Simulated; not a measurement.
**Ti: density, localisation and related maps**

The calculation's input:

```
crystal:
  lattice:
    - [2.7597794399, 0.0, 0.0]
    - [0.0, 2.7597794399, 0.0]
    - [0.0, 0.0, 2.7597794399]
  atoms:
    - { symbol: Ti, position: [0.0, 0.0, 0.0], spin: 1.271 }
hamiltonian:
  xc: r2scan
  pseudopotentials:
    kind: paw
    paw:
      Ti: "pseudopotentials/Ti.paw"
basis:
  ecutwfc: 500
  fft_grid_basis: typed
kpoints:
  mp_grid: { grid: [19, 19, 19], shift: [0, 0, 0] }
magnetization:
  spin_polarized: true
scf:
  occupations: { method: fermi_dirac, width: 0.05 }
output:
  stress: true
  write_density: true
  write_potential: true
  elf: true
  volumetric_format: npy
```

Below, planes, directions and counts refer to the conventional cell (a = 2.76 Å, b = 2.76 Å, c = 2.76 Å, α = 90.00°, β = 90.00°, γ = 90.00°).

Space group Pm-3m; set up as Ti, simple cubic; a generated structure, not necessarily the stable one; changed on purpose from its base cell (volume × 1.08); computed pressure about −4 GPa in this cell; spin-polarised.

Theory: DFT, r2SCAN, plane waves (500 eV) with PAW, scalar-relativistic.

The density is the valence pseudo-density of a PAW calculation; it isn't the true density close to the nuclei.

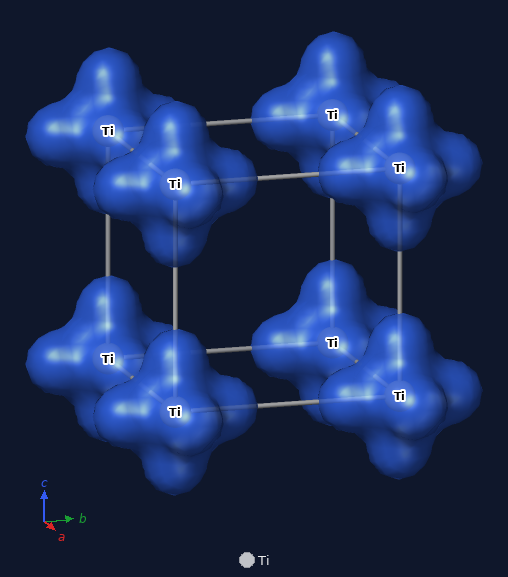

Figure 1. Isosurfaces of the magnetisation density (up minus down) at +0.2 (blue) and −0.2 e/Å³ (red), seen slightly off an axis. Sticks mark near contacts.

Question: Which atoms carry the moments, and with what signs?

Answer: The largest spin moments sit on Ti: +1.3 μB in one cell of 1 atoms: parallel main moments, as the calculation's own cell holds one site of this kind. The cell of the calculation (1 atoms) carries 1.7 μB of net spin moment. Only one sign reaches the isovalue.

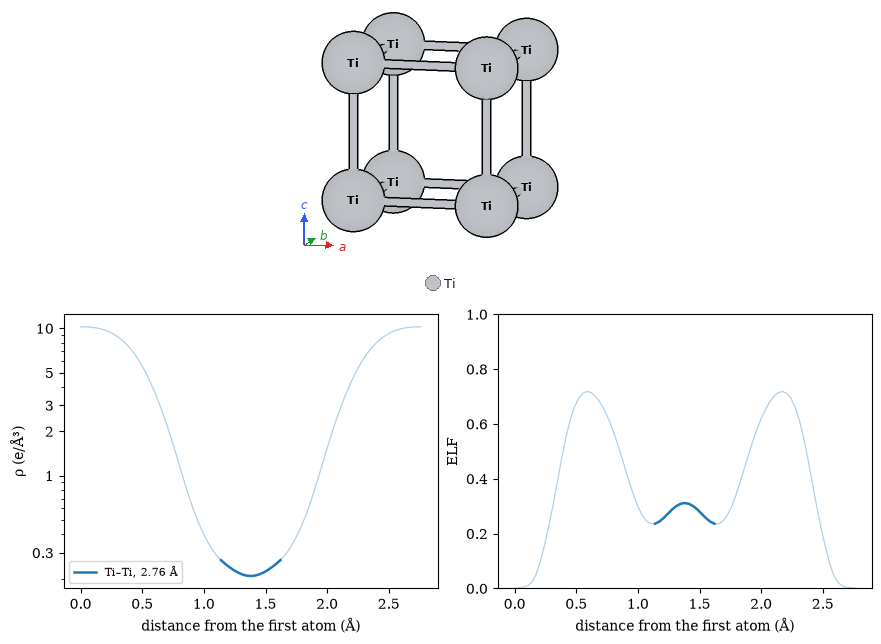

Figure 2. Valence electron density and ELF along straight lines between neighbouring atoms. Thin, pale parts lie inside the atomic spheres. The structure is drawn too.

Question: What can be read from the curves?

Answer: Ti–Ti (2.76 Å): the density is about 0.21 e/Å³ at the midpoint; the ELF is about 0.30 at the midpoint.

Question: Does the calculation give a band gap?

Answer: It is gapless in this calculation (a metal or semimetal).

Cost: a run of the r2SCAN equation of state behind this took 9.8 s of wall time on 2 threads of Intel Xeon Platinum 8259CL (Skylake/Cascade Lake), with a peak memory of 0.41 GiB. The command was `dft run input.yaml --threads 2 --pin off --max-ram 6144MiB --backend cpu --events-out ev --progress --plain --runs-dir out`. The host was shared, and the program was a development build.
